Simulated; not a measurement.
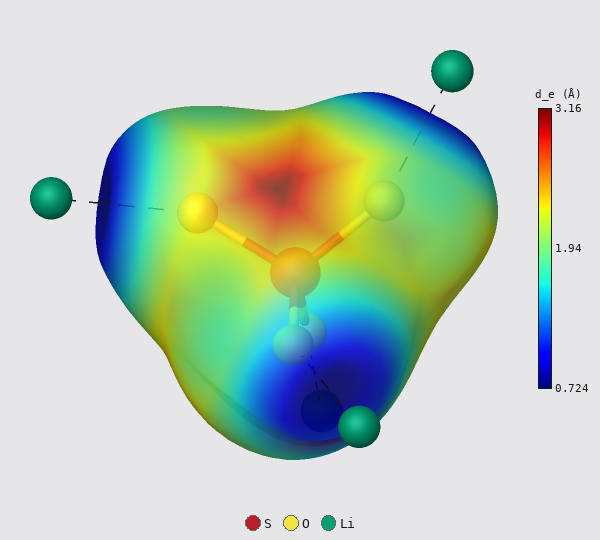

Hirshfeld surface computed for one SO$_{4}$ unit (covalently bonded non-metal atoms) in CsLiSO$_{4}$ in space group P6_3, coloured by d_e. Dashed lines lead to the closest neighbours outside.

The surface is where the fragment's share of the procrystal density (the sum of the densities of spherically averaged neutral Hartree-Fock atoms) equals one half. d_i and d_e are the distances from the surface to the nearest nucleus inside and outside. From Rb on the atoms have core potentials, so only their outer electrons count.

The cell is taken from the end point of a relaxation with the program, DFT, PAW plane waves, r2scan; the starting structure was generated, so it need not be a known form of this composition.

```cif
data_structure
_symmetry_space_group_name_H-M 'P 1'
_symmetry_Int_Tables_number 1
_cell_length_a 5.4546
_cell_length_b 5.4546
_cell_length_c 8.8952
_cell_angle_alpha 90.000
_cell_angle_beta 90.000
_cell_angle_gamma 120.000
_cell_volume 229.20
loop_
_atom_site_label
_atom_site_type_symbol
_atom_site_fract_x
_atom_site_fract_y
_atom_site_fract_z
_atom_site_occupancy
Cs1 Cs 0.00000 0.00000 0.50004 1
Cs2 Cs 0.00000 0.00000 0.00004 1
Li1 Li 0.33333 0.66667 0.81880 1
Li2 Li 0.66667 0.33333 0.31880 1
S1 S 0.33333 0.66667 0.20563 1
S2 S 0.66667 0.33333 0.70563 1
O1 O 0.33333 0.66667 0.03917 1
O2 O 0.66667 0.33333 0.53917 1
O3 O 0.40312 0.45253 0.26027 1
O4 O 0.95059 0.40312 0.76027 1
O5 O 0.54747 0.95059 0.26027 1
O6 O 0.59688 0.54747 0.76027 1
O7 O 0.04941 0.59688 0.26027 1
O8 O 0.45253 0.04941 0.76027 1
```

**What is the shortest distance from the fragment to an atom outside it?**

O–Li, 1.92 Å.

**How is the surface shared among contacts (nearest atom inside ··· nearest atom outside)?**

O···Li 55 %, O···Cs 40 %, O···O 5.0 %. The surface faces 10 neighbours with more than 2 % of its area each: 6 Cs + 4 Li.

**Give the size and shape of the surface.**

It encloses about 54 Å³, has an area of about 74 Å² and a globularity of 0.93 (1 for a sphere).

Time and hardware: the run behind this (14 atoms in its input) took 3.6 min of wall time on 2 threads (processor not recorded). Launch command: `dft run input.yaml --threads 2 --pin off --max-ram 3584MiB --backend cpu --events-out ev --progress --plain --runs-dir out`. The program was a development build.
